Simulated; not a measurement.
System: MoN.

Input

```
crystal:
  lattice:
    - [2.9715036184, 0.0, 0.0]
    - [-1.4857518092, 2.5733976209, 0.0]
    - [0.0, 0.0, 6.2179321952]
  atoms:
    - { symbol: Mo, position: [0.3333333333, 0.6666666667, 0.0285849364] }
    - { symbol: Mo, position: [0.6666666667, 0.3333333333, 0.5285849364] }
    - { symbol: "N", position: [0.3333333333, 0.6666666667, 0.3474150636] }
    - { symbol: "N", position: [0.6666666667, 0.3333333333, 0.8474150636] }
kpoints:
  mp_grid: { grid: [13, 13, 7] }
  band_path:
    path:
      - [0.0, 0.0, 0.0]
      - [0.5, 0.0, 0.0]
      - [0.3333333333, 0.3333333333, 0.0]
      - [0.0, 0.0, 0.0]
      - [0.0, 0.0, 0.5]
      - [0.5, 0.0, 0.5]
      - [0.3333333333, 0.3333333333, 0.5]
      - [0.0, 0.0, 0.5]
      - [0.5, 0.0, 0.5]
    npoints: 14
scf:
  occupations: { method: fermi_dirac, width: 0.05 }
hamiltonian:
  xc: pbe
  pseudopotentials: { kind: paw }
output:
  forces: true
  stress: true
  eigenvalues: true
  efg: { contact_densities: true }
  populations: true
  bader: true
  dos: { projected: true, de: 0.2, e_range: [-14, 8] }
  write_density: true
  write_potential: true
  elf: true
  volumetric_format: npy
```

Run with:

```sh
dft run input.yaml --threads 1 --pin off --max-ram 3072MiB --backend cpu --events-out ev --progress --plain --runs-dir out
```

Below, planes, directions and counts refer to the conventional cell (a = 2.97 Å, b = 2.97 Å, c = 6.22 Å, α = 90.00°, β = 90.00°, γ = 120.00°).

Space group P6₃mc; computed without spin polarisation.

These are results of DFT, PBE, PAW with the program's default frozen-core files, scalar-relativistic, not measurements.

### Predict the valence pseudo-density and electron localisation function between the atoms.

Mo–N (1.98 Å): the density is about 1 e/Å³ at the midpoint; the ELF peaks at about 0.85 in the valence shell of N, 0.6 Å from its nucleus, and is about 0.35 at the midpoint.

### Does the calculation make it a metal, or give it a gap?

It has no gap at the Fermi level in this calculation; for some compounds with open d or f shells that is a failure of the functional, or of the magnetic order tried, and not a property.

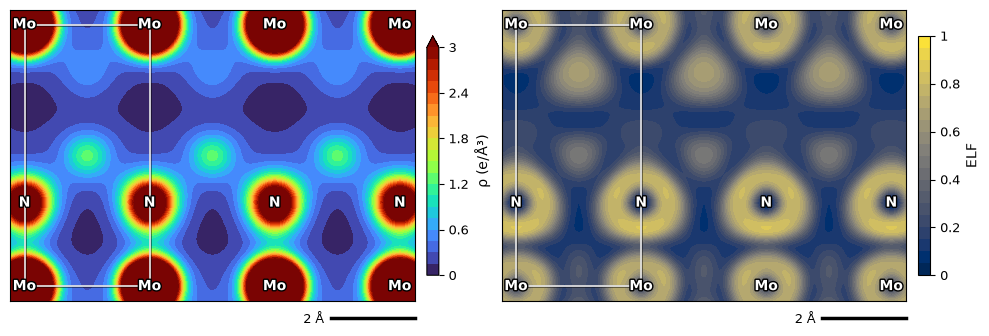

Computed valence pseudo-density and electron localisation function on the (100) plane of the conventional cell, in this order. Atoms just off the plane (Mo, 0.9 Å away and N, 0.9 Å away) can leave unmarked features too.

Core electrons are frozen (PAW), and the valence fields are smoothed inside the atomic spheres.

Timing: the run behind this (4 atoms in its input) took 50 s (wall time) on one thread (processor not recorded). The program was a development build.
